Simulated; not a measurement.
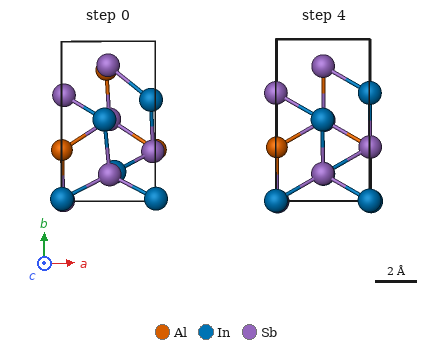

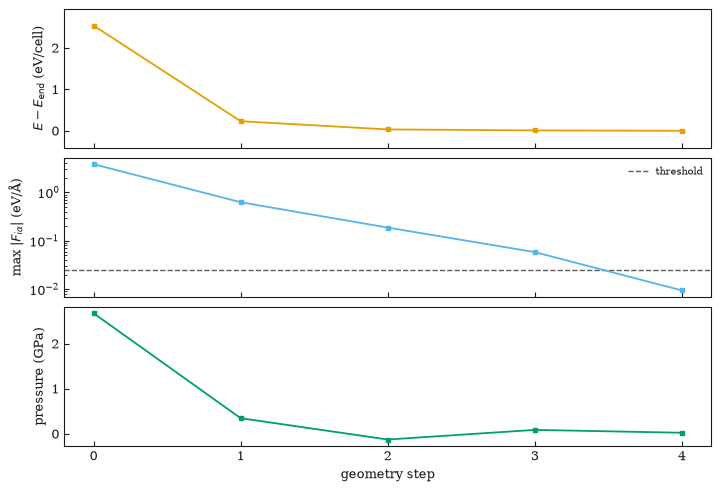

First and last geometry of a relaxation of crystalline AlIn₂Sb₃ (a generated structure, set up in P1) (coarse preliminary run), with the history of the run. The picture is a ball-and-stick view of the cell of the calculation, seen along the c axis.

Theory: DFT PBE, scalar-relativistic, plane waves, PAW. Settings: plane-wave cutoff 420 eV; k-point mesh 6 × 4 × 2; occupations gaussian; smearing width 0.2 eV; no spin polarisation; cell and atoms relaxed; force threshold 0.025 eV/Å; at most 60 steps.

**Did the run converge, and what did it change?**

The run was cut off at its time limit before it had confirmed the relaxation, so the last structure need not be the relaxed one. An In atom moves most relative to the cell: 0.36 Å roughly along [3 2 1]. By element the largest moves are In 0.36 Å, Sb 0.23 Å, Al 0.22 Å. Cell: a 4.618 → 4.598 Å (−0.4 %), b 7.856 → 7.950 Å (+1.2 %), c 11.178 → 11.257 Å (+0.7 %), α 90.3° → 90.0°, β 89.3° → 90.0°, γ 89.8° → 90.0°. Volume +1.5 %. Near-neighbour distances that change, for instance: In–Sb 2.451 → 2.840 Å, In–Sb 2.500 → 2.840 Å, In–Sb 3.156 → 2.841 Å, Al–Sb 2.490 → 2.771 Å. Among the angles between lasting bonds that change: Sb–In–Sb 92.6° → 107.7°, Sb–In–Sb 97.4° → 110.8°, Sb–In–Sb 124.2° → 111.0°. Within 0.06 Å the space group is P1 at the start and P3m1 at the end; at a tighter tolerance small leftover displacements or strains of the cell lower it. After 4 geometry steps the energy has fallen by 2.537 eV per cell of the calculation. The largest force component goes from 3.8 to 0.0095 eV/Å. The pressure goes from 2.67 to 0.02 GPa.

Run time: the PBE cell relaxation behind this (12 atoms in its input) was stopped at its time limit after 8.6 min of wall time on one thread of Arm Neoverse V2, with a peak memory of 1.1 GiB. The command was `dft run input.yaml --threads 1 --pin off --max-ram 2560MiB --backend cpu --events-out ev --progress --plain --runs-dir out`. The host was shared, and the program was a development build.
